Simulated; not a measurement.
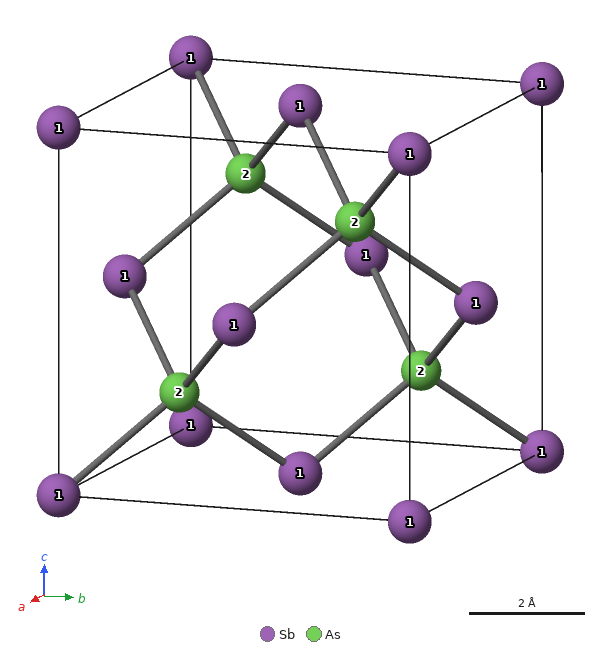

This is solid SbAs (a generated structure, set up in F-43m). Style: ball-and-stick. Shown: the conventional cell (4 times the calculation's cell), slightly off an axis. Lengths and directions refer to the drawn axes.

These are results of DFT, PBE, PAW with the program's default frozen-core files, scalar-relativistic, not measurements. (plane-wave cutoff 420 eV; k-point mesh 10 × 10 × 10; occupations fermi dirac; smearing width 0.08 eV; no spin polarisation)

The variant: The cell is strained by −1.0 % along b and +0.5 % across it (volume 0.0 %), the atoms keeping their fractional coordinates. No relaxation follows.

> What is the effect?

The energy changes by less than 1 meV per atom. The pressure goes from 0.0 to 0.0 GPa. The principal stresses (compression positive) are −0.1 GPa along b and 0.1 GPa across it. All forces vanish by symmetry. The space group (tolerance 0.01 Å) goes from F-43m (No. 216) to I-4m2 (No. 119).

Of two timed runs behind this (inputs of 2 atoms), the shorter took 22 s of wall time and the longer 26 s, on one thread (processor not recorded). Launch command: `dft run input.yaml --threads 1 --pin off --max-ram 2048MiB --backend cpu --events-out ev --progress --plain --runs-dir out`. The program was a development build.
